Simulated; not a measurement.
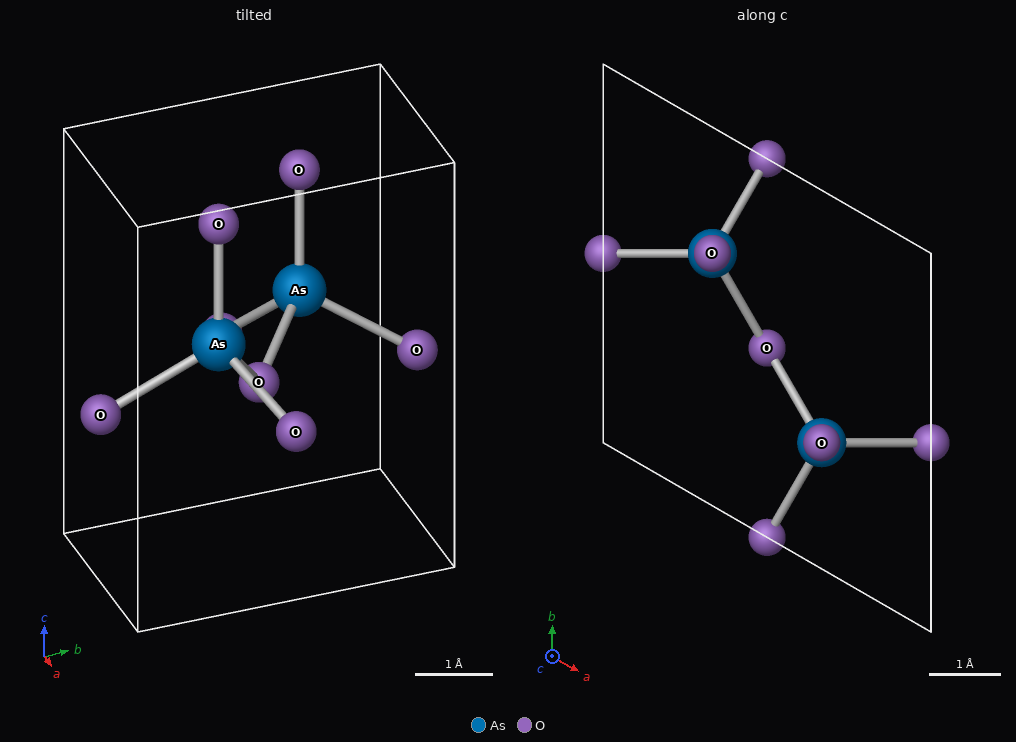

Figure: ball-and-stick view slightly off an axis and along the c axis. The conventional unit cell is outlined; an atom on or near a face, edge or corner is repeated at each equivalent position. Cell: a = 5.40 Å, b = 5.40 Å, c = 5.42 Å, α = 90.00°, β = 90.00°, γ = 120.00°.

The structure comes from a structure type filled with these elements by a generator (whether the compound takes this form wasn't checked). Earlier steps of the study may have refined or changed the cell and positions. An electronic-structure calculation with the program was run on it.

> In words:

Chemical formula As$_{2}$O$_{5}$. It takes space group P6mm (No. 183) on a primitive hexagonal lattice. It has 7 atoms to the cell (2 As, 5 O). Each As atom has four O in a distorted tetrahedral arrangement at about 1.6 to 1.8 Å around it. O takes two kinds of site: 2b with one As at about 1.6 Å; 3c with two As in a bent arrangement at about 1.8 Å. The bonds build As2O5 layers parallel to (001).

Theory: DFT PBE, scalar-relativistic, plane waves, PAW. Numerical settings: a basis cut at 420 eV, k-grid 6×6×6, Gaussian smearing of 0.02 eV, no spin polarisation.

> What does the calculation say: metal or gapped?

A semiconductor at this level, with a gap of 1.57 eV, indirect.

> How charged are the atoms, by the Bader scheme?

As +2.56 e; O -1.07 to -0.96 e.

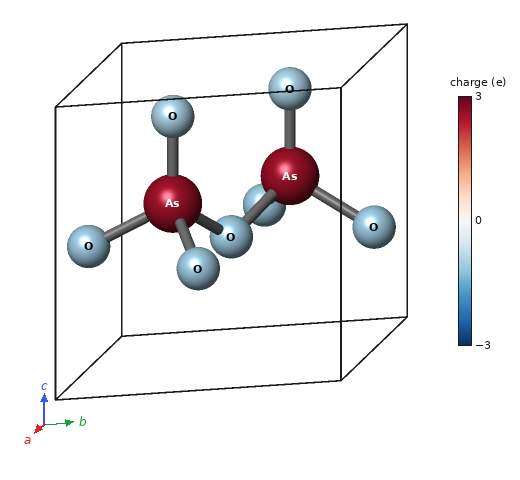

The atoms coloured by those charges. The run's cell of 7 atoms is drawn.

> Can this geometry be taken as optimised?

Yes. All forces vanish to within 0.01 eV/Å. The pressure is 0.0 GPa, close to zero.

Run time: the PBE single point behind this (7 atoms in its input) needed 2.7 min (wall time) on one thread of Arm Neoverse V1, with a peak memory of 0.66 GiB. The command was `dft run input.yaml --threads 1 --pin off --max-ram 2560MiB --backend cpu --events-out ev --progress --plain --runs-dir out`. The host was shared with other jobs. The program was a development build.
